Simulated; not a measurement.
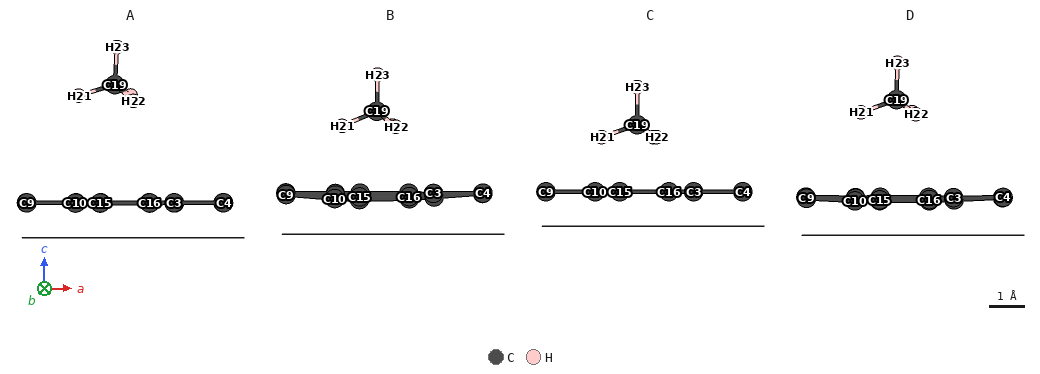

4 geometries from one relaxation of a slab of composition H4C19, in shuffled order. Style: ball-and-stick. Shown: the cell of the calculation, outlined in the plane, without the vacuum (origin shifted), along the b axis.

It is CH4 on graphene monolayer, set down by a guess. The run was meant to prepare an end point of a later path (molecule hop) calculation, from a guessed geometry; whether the relaxed structure still is that end point isn't judged here.

Level of theory: DFT PBE-D3(BJ), scalar-relativistic, plane waves, PAW. Settings: plane-wave cutoff 420 eV; k-point mesh 2 × 2 × 1; occupations gaussian; smearing width 0.02 eV; no spin polarisation; atoms relaxed in a fixed cell; force threshold 0.03 eV/Å; at most 60 steps.

> Put them in the order of the run, from the start to the converged end.

C, B, D, A. They are steps 0, 2, 4, 10, at +4.541 eV per cell of the calculation, +0.908 eV per cell of the calculation, +0.172 eV per cell of the calculation relative to the last. The largest moves relative to the structure's centre, 1.22 Å, are those of H atoms. Largest moves by element: H 1.22 Å, C 1.17 Å. The cell stays as it was. Near-neighbour distances that change, for instance: C–C 1.424 → 1.407 Å, C–C 1.424 → 1.432 Å. Over 9 accepted moves (10 points after the start) the energy falls by 4.541 eV per cell of the calculation. Largest force component: 6 eV/Å at the start, 0.019 eV/Å at the end. The line search rejected the trial step at point 7 of the run, counted from 0.

Limits of the set-up: the periodic images lie only 7.4 Å apart, so the values are limited by the cell's size.

The PBE-D3(BJ) relaxation behind this (23 atoms in its input) took 40 s of wall time on one thread of Intel Xeon 6975P-C (Granite Rapids), with a peak memory of 0.73 GiB. Launch command: `dft run input.yaml --threads 1 --pin off --max-ram 3072MiB --backend cpu --events-out ev --progress --plain --runs-dir out`. The host was shared, and the program was a development build.
